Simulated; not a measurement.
# Single-point calculation of Ge (part 1 of 2)

System: Ge (slab, 6 atoms in the cell).
Method: DFT, PBE, all-electron LAPW, scalar-relativistic, no spin polarisation.

Figures and captions count atoms from 1; the log counts them from 0 in places.

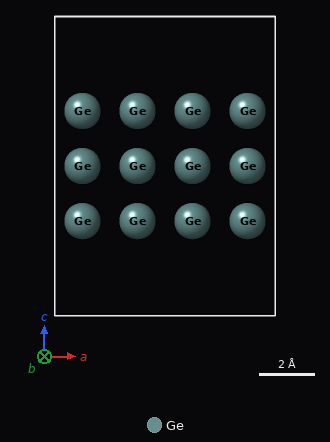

The structure as given in the input (spheres-only view of the 2 × 1 repeat of the cell, with the vacuum cut short, along the b axis).

**Results in brief**

```tsv
quantity	value
outcome	converged
electrons in bands	132
free energy	−342694.7818 eV
Fermi energy	−0.404 eV
electronic character	metal
largest force (length of the vector)	0.360 eV/Å
hardware	2 threads of Arm Neoverse V2, 24 GiB of memory available, shared host
wall time	3 min (CPU time 5.9 min)
peak memory	1.2 GiB
```

**The input**
```yaml
crystal:
  lattice:
    - [4.0736070244, 0.0, 0.0]
    - [0.0, 5.7609503017, 0.0]
    - [0.0, 0.0, 20.0736]
  atoms:
    - { symbol: Ge, position: [0.75, 0.125, 0.3985332221] }
    - { symbol: Ge, position: [0.25, 0.875, 0.3985332221] }
    - { symbol: Ge, position: [0.25, 0.625, 0.5] }
    - { symbol: Ge, position: [0.75, 0.375, 0.5] }
    - { symbol: Ge, position: [0.75, 0.125, 0.6014667779] }
    - { symbol: Ge, position: [0.25, 0.875, 0.6014667779] }
kpoints:
  mp_grid: { grid: [8, 5, 1] }
scf:
  occupations: { method: fermi_dirac, width: 0.02 }
hamiltonian:
  xc: pbe
  pseudopotentials: { kind: all_electron, lapw: { basis_error: 0.001 } }
output:
  forces: true
  stress: true
  eigenvalues: true
  populations: true
  dos: { projected: true, de: 0.2, e_range: [-14, 8] }
efield:
  axis: 3
  amplitude: 0
  dipole_correction: true
```

Run as:
```bash
dft run input.yaml --threads 2 --pin off --max-ram 4096MiB --backend cpu --events-out ev --progress --plain --runs-dir out
```

**Output**
```
Ge: projections on atomic orbitals take those of the free atom 1s2 2s2 2p6 3s2 3p6 3d10 4s2 4p2, of charge +0.00 (hamiltonian.pseudopotentials.projection_atoms)
LAPW: plane waves up to 8.906 Å⁻¹, error target 1.0e-3 eV per atom; small_component_spin mean_spin; Ge in spheres of 1.247 Å, 22 of its electrons in bands, Dirac shells [] (how accurate: hamiltonian.pseudopotentials.lapw.basis_error, Limitations)
Engine: dft, aarch64-unknown-linux-gnu
Pseudopotentials: kind: all_electron
Pseudopotential: Ge, LAPW, valence charge 22, lapw/all_electron/scalar/gaussian/Ge, Koelling and Harmon's equation, gaussian nucleus
Functional definition: PBE
  parameter kappa = 0.804
  parameter beta = 0.06672455060314922
  exchange = pbe_x(kappa = kappa, mu = beta*pi^2/3)
  correlation = pbe_c(beta = beta)
Crystal: 6 atoms, lattice volume = 471.084 Å³
Basis set: ecut = 302.20108684617173 eV, 5575 PW (Γ), exchange–correlation at level 2
Bands: 80, of which v1, the nominal top of the filled ones, is band 66 counted from 1 (65 counted from 0)
Symmetry: 4 space group operations
k-points: 15 of 40
Non-local potential: Ge, projectors of the file, none
Initial density: superposition of atomic densities (neutral atoms: chi_scale 0, normalization atom)
Initial wavefunctions: plane waves of lowest kinetic energy (no species holds an atomic orbital)
Functional: x = pbe(κ = 0.804, μ = 0.2195149727645171), c = pbe(β = 0.06672455060314922)
iter 1 solved again at ethr=1.19e-3 eV; its pass at ethr=1.00e-1 eV (dr2=1.57e0 eV) is discarded
SCF iter   1: F=—  HF=-342695.138037 eV  |F-HF|=—  |Δ(HF+E_count)|=         —  Δρ=1.29e-2  dr2=1.58e0  ethr=1.19e-3  p=0.000 e·Å  D=1.45e-14 V/Å  ΔV_dip=-0.00 eV  dr2_dipole=8.62e-26  V_vac-E_F(+/−)=5.61/5.61 eV  ⟨swp⟩=2.3  Hψ=7657  notcnv=0
efield: sawtooth ramp at fractional position 0.9500 (placed from the atoms, in the widest stretch of the axis that holds none; the zero of the levels goes with the place), width 0.1000; the density the first Hamiltonian is built on has a dipole p = 0.000 e·Å; the dipole correction subtracts the counter field D = 2.74e-14 V/Å, which shifts the + side's vacuum level by -0.00 eV against the − side's; the planar-averaged density in the ramp window peaks in size at 8.5e-7 e/Å³
preconditioner: auto → LDOS  [insulator: Δε(μ)=0.080 eV  Ē_g=22.908 eV  σ=0.020 eV  W_gap=0.76  n_scr=96 (ndim 8)  ℏωp=15.7 eV  f_vac=0.643  D(μ)=2.58/eV (n_scr^D=6)  ε∞_Penn≈1.5  β→1.0]
iter 2 solved again at ethr=4.59e-5 eV; its pass at ethr=1.19e-3 eV (dr2=6.06e-2 eV) is discarded
SCF iter   2: F=—  HF=-342694.814126 eV  |F-HF|=—  |Δ(HF+E_count)|=   3.24e-1  Δρ=3.53e-3  dr2=6.04e-2  ethr=4.59e-5  p=-0.000 e·Å  D=-4.94e-8 V/Å  ΔV_dip=0.00 eV  dr2_dipole=2.55e-12  V_vac-E_F(+/−)=4.72/4.72 eV  ⟨swp⟩=2.8  Hψ=6515  notcnv=0
SCF iter   3: F=—  HF=-342694.833903 eV  |F-HF|=—  |Δ(HF+E_count)|=   1.98e-2  Δρ=1.12e-3  dr2=2.30e-2  ethr=4.57e-5  p=0.000 e·Å  D=3.89e-9 V/Å  ΔV_dip=-0.00 eV  dr2_dipole=1.68e-13  V_vac-E_F(+/−)=4.65/4.65 eV  ⟨swp⟩=3.1  Hψ=3914  notcnv=0
SCF iter   4: F=—  HF=-342694.785980 eV  |F-HF|=—  |Δ(HF+E_count)|=   4.79e-2  Δρ=7.16e-4  dr2=9.87e-3  ethr=1.75e-5  p=0.000 e·Å  D=6.06e-9 V/Å  ΔV_dip=-0.00 eV  dr2_dipole=1.70e-13  V_vac-E_F(+/−)=4.58/4.58 eV  ⟨swp⟩=3.0  Hψ=3611  notcnv=0
SCF iter   5: F=—  HF=-342694.782263 eV  |F-HF|=—  |Δ(HF+E_count)|=         —  Δρ=1.75e-4  dr2=4.34e-4  ethr=7.48e-6  p=-0.000 e·Å  D=-2.82e-9 V/Å  ΔV_dip=0.00 eV  dr2_dipole=1.92e-15  V_vac-E_F(+/−)=4.52/4.52 eV  ⟨swp⟩=3.0  Hψ=3701  notcnv=0
the basis was enlarged: its passes take 381.0 KiB over the memory plan, 2 of 2 planned eigensolver slots
SCF iter   6: F=—  HF=-342694.781790 eV  |F-HF|=—  |Δ(HF+E_count)|=   4.73e-4  Δρ=5.47e-5  dr2=2.96e-5  ethr=3.29e-7  p=-0.000 e·Å  D=-1.53e-10 V/Å  ΔV_dip=0.00 eV  dr2_dipole=6.85e-16  V_vac-E_F(+/−)=4.49/4.49 eV  ⟨swp⟩=3.0  Hψ=3563  notcnv=0
SCF iter   7: F=—  HF=-342694.781794 eV  |F-HF|=—  |Δ(HF+E_count)|=   4.59e-6  Δρ=1.58e-5  dr2=1.21e-6  ethr=2.25e-8  p=-0.000 e·Å  D=-4.32e-10 V/Å  ΔV_dip=0.00 eV  dr2_dipole=9.64e-17  V_vac-E_F(+/−)=4.49/4.49 eV  ⟨swp⟩=3.0  Hψ=3543  notcnv=0
SCF iter   8: F=—  HF=-342694.781797 eV  |F-HF|=—  |Δ(HF+E_count)|=   2.15e-6  Δρ=4.08e-6  dr2=6.86e-8  ethr=9.16e-10  p=-0.000 e·Å  D=-4.61e-11 V/Å  ΔV_dip=0.00 eV  dr2_dipole=6.28e-18  V_vac-E_F(+/−)=4.48/4.48 eV  ⟨swp⟩=3.0  Hψ=3541  notcnv=0
SCF iter   9: F=-342694.781797 eV  HF=-342694.781797 eV  |F-HF|=5.03e-8  |Δ(HF+E_count)|=   1.82e-7  Δρ=1.27e-6  dr2=8.65e-9  ethr=5.20e-11  p=-0.000 e·Å  D=-4.48e-11 V/Å  ΔV_dip=0.00 eV  dr2_dipole=7.99e-21  V_vac-E_F(+/−)=4.48/4.48 eV  ⟨swp⟩=3.0  Hψ=3527  notcnv=0
SCF 1 converged in 9 iterations: F = -342694.781797 eV  dr2 = 8.65e-9
```

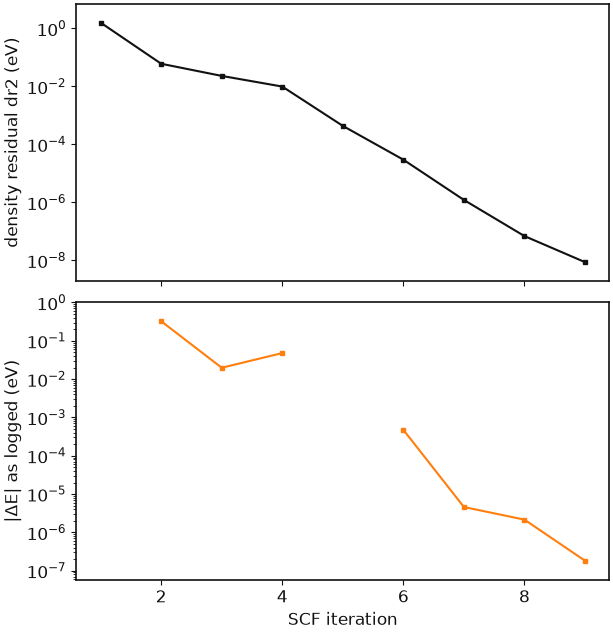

Convergence of the self-consistent field: density residual dr2 and size of the energy change against the SCF iteration. The residual falls at every step.

```
SCF converged after 9 iterations
Free energy (F): -342694.781797 eV
Harris-Foulkes:  -342694.781797 eV  (|F-HF|=5.03e-8)
Internal energy: -342694.777191 eV  (E = F + TS)
E sigma→0 (E₀):  -342694.779494 eV
Entropy (-TS):   -0.004606 eV (-0.768 meV/atom)
Fermi energy:    -0.404495 eV
Dipole field:    D = -0.000000 V/Å  (p = -0.000000 e·Å, saw-weighted, corrected)
Work function:   Φ+ = 4.4842 eV   Φ− = 4.4842 eV
Levels:          The Fermi level and band energies are counted from a zero that moves with the ramp; work functions are not
--- Per-component energies (eV) ---
  E_band       = -7576.541904
  E_kinetic    = 349879.205164
  E_xc         = -13015.084982
  E_efield     = 0.000000  (sawtooth field / dipole correction)
  E_electrostatic = -679558.897373  (all electrons and nuclei)
  E_smearing   = -0.004606  (= −TS)
  E_closure    = 0.000000  (closes the sum)
  E_atoms      = -342670.799504  (free atoms, spherical and without spin; not in F)
  Σ components = -342694.781797   (vs F -342694.781797, Δ=0.00e0)
  Basis errors (estimates in eV, not in F): energy 5.0e-4 per atom: plane waves 4.5e-4 (2.7e-4 summed), levels above the bands 8.3e-130, relativity 3.1e-9, radial functions 4.8e-5, core shells 1.9e-10; eigenvalues (radial functions only) 3.5e-7; not estimated: angular momenta, meshes, grids; target (lapw.basis_error) 1.0e-3; muffin-tin radii Ge 1.247 Å
--- Forces (eV/Å), atoms counted from 1 ---
  atom   1  Ge     0.00000000    -0.34841501     0.08894718
  atom   2  Ge     0.00000000     0.34841501     0.08894718
  atom   3  Ge     0.00000000    -0.04545121     0.00000000
  atom   4  Ge     0.00000000     0.04545121     0.00000000
  atom   5  Ge     0.00000000    -0.34841501    -0.08894718
  atom   6  Ge     0.00000000     0.34841501    -0.08894718
  max |Σ_I F_I| component: 1.10e-10 eV/Å
--- Stress (GPa, compression-positive) ---
       -0.163570       0.000000       0.000000
        0.000000      -0.054103       0.000000
        0.000000       0.000000      -0.245207
  P = ⅓ Tr σ = -0.1543 GPa (-1.543 kbar)
--- Band table (eV; the first three rows and the last of 15) ---
  k-point 0: bands = ["-163.9485", "-163.9476", "-163.8633", "-163.8633", "-163.8624", "-163.8624", "-111.1115", "-111.1107", "-111.0643", "-111.0615", "-111.0582", "-111.0568", "-111.0340", "-111.0339", "-111.0329", "-111.0328", "-110.9877", "-110.9877", "-110.9846", "-110.9846", "-110.9589", "-110.9589", "-110.9513", "-110.9513", "-24.9718", "-24.9666", "-24.9521", "-24.9232", "-24.9130", "-24.8811", "-24.8740", "-24.8585", "-24.8540", "-24.8504", "-24.8207", "-24.8084", "-24.7875", "-24.7825", "-24.7820", "-24.7734", "-24.7701", "-24.7348", "-24.7300", "-24.7270", "-24.7214", "-24.7121", "-24.6844", "-24.6768", "-24.6673", "-24.6645", "-24.6574", "-24.6493", "-24.5983", "-24.5969", "-11.9253", "-10.4485", "-9.1756", "-8.0631", "-5.8743", "-3.4397", "-3.1190", "-2.6437", "-2.5307", "-1.3890", "-1.0230", "-0.4429", "-0.0288", "1.1140", "1.1233", "1.8005", "1.9819", "2.6995", "3.1114", "3.8084", "3.8707", "3.9501", "4.6152", "4.9709", "5.1117", "5.8619"]
  k-point 1: bands = ["-163.9485", "-163.9476", "-163.8633", "-163.8633", "-163.8624", "-163.8624", "-111.1115", "-111.1107", "-111.0643", "-111.0615", "-111.0582", "-111.0568", "-111.0340", "-111.0339", "-111.0329", "-111.0328", "-110.9877", "-110.9877", "-110.9846", "-110.9846", "-110.9589", "-110.9589", "-110.9513", "-110.9513", "-24.9707", "-24.9630", "-24.9512", "-24.9282", "-24.9095", "-24.8879", "-24.8788", "-24.8588", "-24.8550", "-24.8404", "-24.8205", "-24.8149", "-24.7879", "-24.7876", "-24.7859", "-24.7643", "-24.7632", "-24.7428", "-24.7319", "-24.7212", "-24.7122", "-24.7098", "-24.6854", "-24.6816", "-24.6699", "-24.6643", "-24.6535", "-24.6521", "-24.5995", "-24.5974", "-11.7829", "-10.4113", "-9.8271", "-7.3418", "-6.1823", "-3.7614", "-2.9717", "-2.3927", "-2.2646", "-1.3668", "-0.8555", "-0.7569", "0.2334", "0.6611", "1.2504", "1.4026", "1.8499", "2.8189", "3.4763", "3.9785", "3.9949", "4.3347", "4.6656", "4.7446", "5.3930", "5.5001"]
```
